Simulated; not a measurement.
**Single-point calculation, with input and output: CuO (part 1 of 3)**

CuO (4 atoms in the cell), computed with DFT r2SCAN+U+J, scalar-relativistic, plane waves, PAW, U = 3 eV, J = 0.9 eV on Cu atom 1 d; U = 3 eV, J = 0.9 eV on Cu atom 2 d, spin-polarised.

The structure was built on a prototype by a generator; it need not be a known phase. It belongs to a series of runs on one base structure; here: natural orbitals of the symmetric run, filled by rank. Figures and captions count atoms from 1; the log counts them from 0 in places.

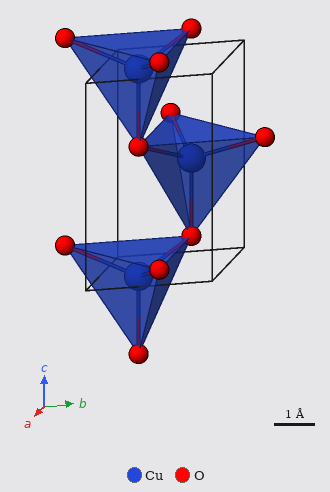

The structure (polyhedral view of the cell of the calculation, seen slightly off an axis; polyhedra are completed across the faces of the cell).

**Results in brief**

```csv
quantity,value
outcome,converged
space group (tolerance 0.01 Å),P6₃mc (186)
electrons treated,50
free energy,−14395.1897 eV
Fermi energy,7.843 eV
gap on the k-point mesh,none (metallic)
net moment of the cell,0.00 μB
integrated absolute moment,1.59 μB
pressure,−12.33 GPa
largest force (length of the vector),0.009 eV/Å
hardware,"4 threads of Arm Neoverse V1, 24 GiB of memory available, shared host"
wall time,47 s (CPU time 3.1 min)
peak memory,0.58 GiB
```

**Notes**

The program warns: the typed occupations were not kept; no lower state was ruled out; the occupation matrices lower the symmetry. The cell is under a tension of 12.3 GPa at this level, so it is not at its volume of zero pressure.

**Input**
```yaml
crystal:
  lattice:
    - [3.28802443, 0.0, 0.0]
    - [-1.64401221, 2.84751268, 0.0]
    - [0.0, 0.0, 5.38502486]
  atoms:
    - { symbol: Cu, position: [0.6666666667, 0.3333333333, 0.0], spin: 1.0 }
    - { symbol: Cu, position: [0.3333333333, 0.6666666667, 0.5], spin: -1.0 }
    - { symbol: O, position: [0.6666666667, 0.3333333333, 0.6252] }
    - { symbol: O, position: [0.3333333333, 0.6666666667, 0.1252] }
basis:
  ecutwfc: 500
  ecutrho_ratio: 4
kpoints:
  mp_grid: { grid: [7, 7, 4] }
hamiltonian:
  xc: r2scan
  hubbard:
    sites:
      - { site: 0, l: d, u: 3.0, j: 0.9, starting_ns: [{ spin: up, occupation_matrix: s0up }, { spin: down, occupation_matrix: s0down }] }
      - { site: 1, l: d, u: 3.0, j: 0.9, starting_ns: [{ spin: up, occupation_matrix: s1up }, { spin: down, occupation_matrix: s1down }] }
    occupation_matrices:
      s0up:
        matrix:
          - [0.97, 0.0, 0.0, 0.0, 0.0]
          - [0.0, 0.97, 0.0, 0.0, 0.0]
          - [0.0, 0.0, 0.97, 0.0, 0.0]
          - [0.0, 0.0, 0.0, 0.97, 0.0]
          - [0.0, 0.0, 0.0, 0.0, 0.97]
      s0down:
        matrix:
          - [0.97, 0.0, 0.0, 0.0, 0.0]
          - [0.0, 0.97, 0.0, 0.0, 0.0]
          - [0.0, 0.0, 0.55664, 0.47098, 0.0]
          - [0.0, 0.0, 0.47098, 0.43336, 0.0]
          - [0.0, 0.0, 0.0, 0.0, 0.97]
      s1up:
        matrix:
          - [0.97, 0.0, 0.0, 0.0, 0.0]
          - [0.0, 0.97, 0.0, 0.0, 0.0]
          - [0.0, 0.0, 0.55664, -0.47098, 0.0]
          - [0.0, 0.0, -0.47098, 0.43336, 0.0]
          - [0.0, 0.0, 0.0, 0.0, 0.97]
      s1down:
        matrix:
          - [0.97, 0.0, 0.0, 0.0, 0.0]
          - [0.0, 0.97, 0.0, 0.0, 0.0]
          - [0.0, 0.0, 0.97, 0.0, 0.0]
          - [0.0, 0.0, 0.0, 0.97, 0.0]
          - [0.0, 0.0, 0.0, 0.0, 0.97]
    ns_hold: { iters: 10 }
scf:
  occupations: { method: gaussian, width: 0.05 }
  lower_state_search: "off"
  max_iter: 150
output:
  forces: true
  stress: true
  eigenvalues: true
  populations: true
  hubbard: { sites: [{ site: 0, l: d }, { site: 1, l: d }] }
  write_density: true
  write_potential: true
  elf: true
  volumetric_format: npy
magnetization:
  spin_polarized: true
```

Run as:
```bash
dft run input.yaml --threads 4 --pin off --max-ram 6144MiB --backend cpu --events-out ev --progress --plain --runs-dir out
```

**The program's output**
```
Warning: crystal.symmetry: narrowed to the stabiliser of the occupation matrices — unitary ops 6 → 2, anti-unitary 6 → 2; lowered by the specified shells (site 0, l: d), (site 1, l: d); largest admitted image defect 1.9e-9, smallest excluded 4.0e-1 — at a splitting's scale: the group the occupation matrices' own texture admits
Cu: projections on atomic orbitals take those of the free atom [Ne] 3s2 3p6 3d10 4s1, of charge +0.00 (hamiltonian.pseudopotentials.projection_atoms); the dataset's partial waves leave at most 2.0e-6 of an orbital's norm unspanned inside its sphere
O: projections on atomic orbitals take those of the free atom [He] 2s2 2p4, of charge +0.00 (hamiltonian.pseudopotentials.projection_atoms); the dataset's partial waves leave at most 1.9e-8 of an orbital's norm unspanned inside its sphere
Engine: dft, aarch64-unknown-linux-gnu
Pseudopotentials: kind: paw
Pseudopotential: Cu, paw, valence charge 19, recommended cutoff 500 eV (meta_gga), Cu.paw
Pseudopotential: O, paw, valence charge 6, recommended cutoff 500 eV (meta_gga), O.paw
Functional definition: r2SCAN
  parameter k0 = 0.174
  parameter k1 = 0.065
  parameter a1 = 4.9479
  exchange = r2scan_x(k0 = k0, k1 = k1, a1 = a1)
  correlation = r2scan_c
Crystal: 4 atoms, lattice volume = 50.418 Å³
Basis set: ecut = 500 eV, 1285 PW (Γ), exchange–correlation on 96×96×160 points (64 copies of the dense FFT grid, shifted against one another)
Bands: 32, of which v1, the nominal top of the filled ones, is band 25 counted from 1 (24 counted from 0)
Symmetry: 2 space group operations
k-points: 60 of 196 (time reversal used)
Non-local potential: Cu, projectors of the file, l = 0: 3, l = 1: 2, l = 2: 3, l = 3: 1
Non-local potential: O, projectors of the file, l = 0: 2, l = 1: 2, l = 2: 1
PAW form: soft (Blöchl's): semilocal exchange-correlation on the pseudo side does not see the compensation charge
PAW frozen core: Cu, regenerated for the run's functional (the file was generated under x = pbe(κ = 0.804, μ = 0.2195149727645171), c = pbe(β = 0.06672455060314922))
PAW frozen core: O, regenerated for the run's functional (the file was generated under x = pbe(κ = 0.804, μ = 0.2195149727645171), c = pbe(β = 0.06672455060314922))
PAW one-centre angular grid: Cu, 590 points (default); XC on 160 Gauss nodes
PAW one-centre angular grid: O, 302 points (default); XC on 160 Gauss nodes
Initial density: superposition of atomic densities (chi_scale 0.1, normalization cell, long waves kept (reshape's long-wave potential 0.00 eV rms))
Starting moments: Σ|m| = 2 μB on 2 of 4 sites
Initial wavefunctions: pseudopotential atomic-orbital guess
Functional: x = r2scan, c = r2scan; τ floored in thin density (d = 2e-4 eV/Å³)
iter 1 solved again at ethr=9.55e-4 eV; its pass at ethr=3.10e-3 eV (dr2=4.78e-1 eV) is discarded
```
